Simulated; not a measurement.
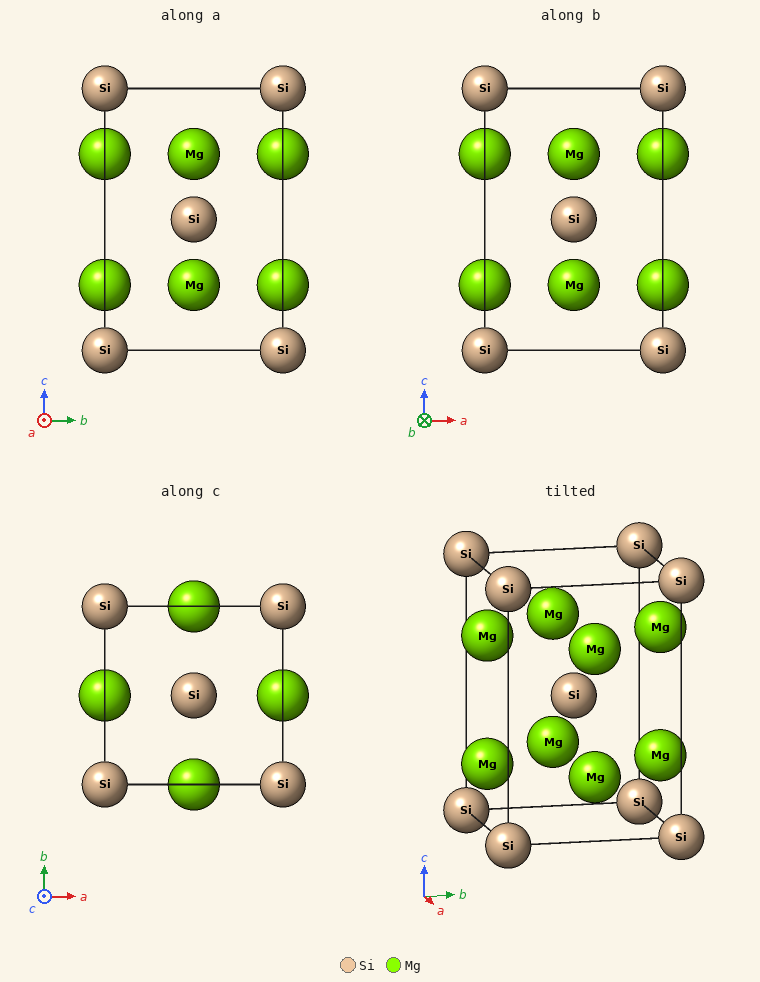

Drawn in the spheres-only manner and seen along the a axis, along the b axis, along the c axis and slightly off an axis. The frame is the conventional unit cell; atoms at its boundary are shown with their periodic copies.

Lattice parameters: a = 4.482 Å, b = 4.482 Å, c = 6.591 Å, α = 90.00°, β = 90.00°, γ = 90.00°. Put a along x and b in the xy plane.

### Write the structure as a POSCAR file.

```
Si Mg
1.0
     4.482    0.000    0.000
     0.000    4.482    0.000
     0.000    0.000    6.591
Si Mg
2 4
Direct
  0.0000 0.0000 0.0000
  0.5000 0.5000 0.5000
  0.0000 0.5000 0.2500
  0.5000 0.0000 0.2500
  0.5000 0.0000 0.7500
  0.0000 0.5000 0.7500
```

Its origin is a structure type filled with these elements by a generator (whether the compound takes this form wasn't checked). The cell was then strained or its atoms displaced on purpose. The program was used for an electronic-structure calculation on it.

Run time: the HSE06 single point behind this (3 atoms in its input) took 36 s of wall time on one NVIDIA H100 GPU, with 2 threads of AMD EPYC 7R13 (Zen 3). The host was shared with other jobs. The program was a development build.
